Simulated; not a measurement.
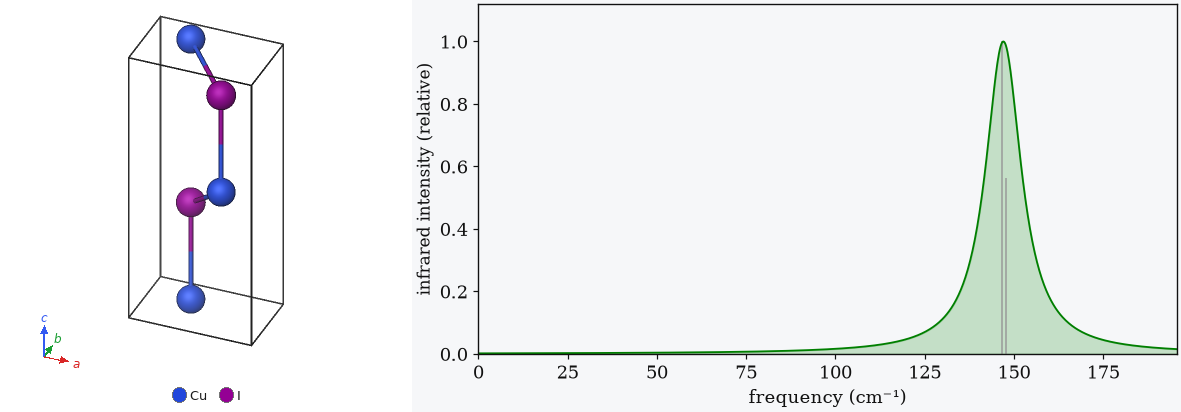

Calculation: perturbation theory at the zone centre of a relaxed insulator, optical modes (intensities summed over a level), dielectric tensors and Born charges, a negative frequency is imaginary, spin-unpolarised plane waves. Level: PBEsol.

| setting | value |
| --- | --- |
| periodic directions | 3 |
| potentials | PAW |
| wave cutoff | 420 eV |
| k mesh | 6×6×4 |

Starting cell:
```cif
data_structure
_symmetry_space_group_name_H-M 'P 1'
_symmetry_Int_Tables_number 1
_cell_length_a 4.1877
_cell_length_b 4.1877
_cell_length_c 6.8967
_cell_angle_alpha 90.000
_cell_angle_beta 90.000
_cell_angle_gamma 120.000
_cell_volume 104.74
loop_
_atom_site_label
_atom_site_type_symbol
_atom_site_fract_x
_atom_site_fract_y
_atom_site_fract_z
_atom_site_occupancy
Cu1 Cu 0.33333 0.66667 0.00128 1
Cu2 Cu 0.66667 0.33333 0.50128 1
I1 I 0.33333 0.66667 0.37372 1
I2 I 0.66667 0.33333 0.87372 1
```

**Figure.** Infrared spectrum of the zone-centre phonons for CuI, space group P6_3mc (No. 186) (cell built by us, not taken from a database). Lines are broadened by Lorentzians of 12 cm⁻¹ full width; the spectrum is scaled to its strongest line. These are zero-field (TO) frequencies; inactive modes don't show. The conventional cell is drawn beside the plot.

The strongest infrared line is at 146.6 cm⁻¹, followed by 147.8 (56 % of it).

Limits of the calculation: response not fully shown to be converged on the k mesh.

The PBEsol phonon run behind this needed 6.7 min (wall time) on 2 threads (processor not recorded). The program was a development build.
